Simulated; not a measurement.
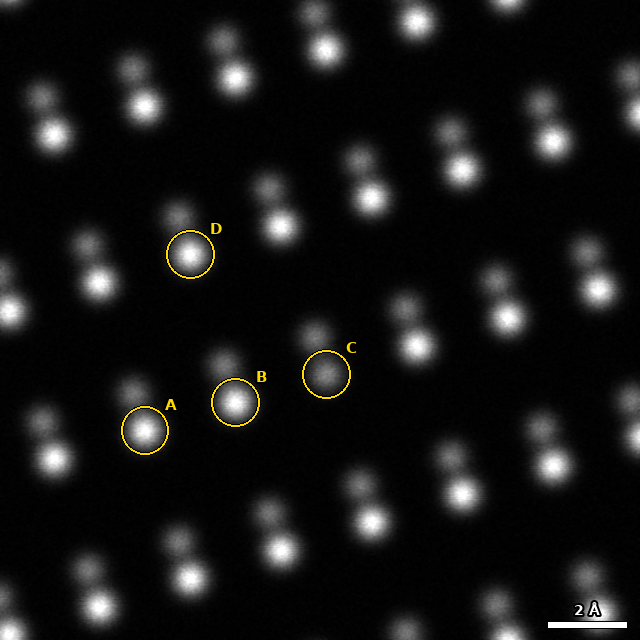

Dark-field STEM-like image of BiTe (F-43m, No. 216) along [211]. Simulation: incoherent imaging, intensity Z^1.8 per atom, probe width 0.67 Å, thin sample. Shot noise and a slight drift were added.

The sample is 2 repeats (17.0 Å) thick. One point defect was put into the perfect crystal, without relaxing the atoms around it. Brightness is counted from the darkest point of the image. Host structure: a calculation's starting geometry; the starting structure was generated, so it need not be a known form of this composition.

Which ringed column holds the defect, and does it scatter more or less than its equals?

Answer. C; it scatters less. The column holds 2 atoms (Bi) through the sample, and one Bi atom is missing, so its peak drops to about 50 % of that of its equals.

Run time: the PBEsol single point behind this (2 atoms in its input) needed 1 s on 4 threads (processor not recorded). The program was a development build.
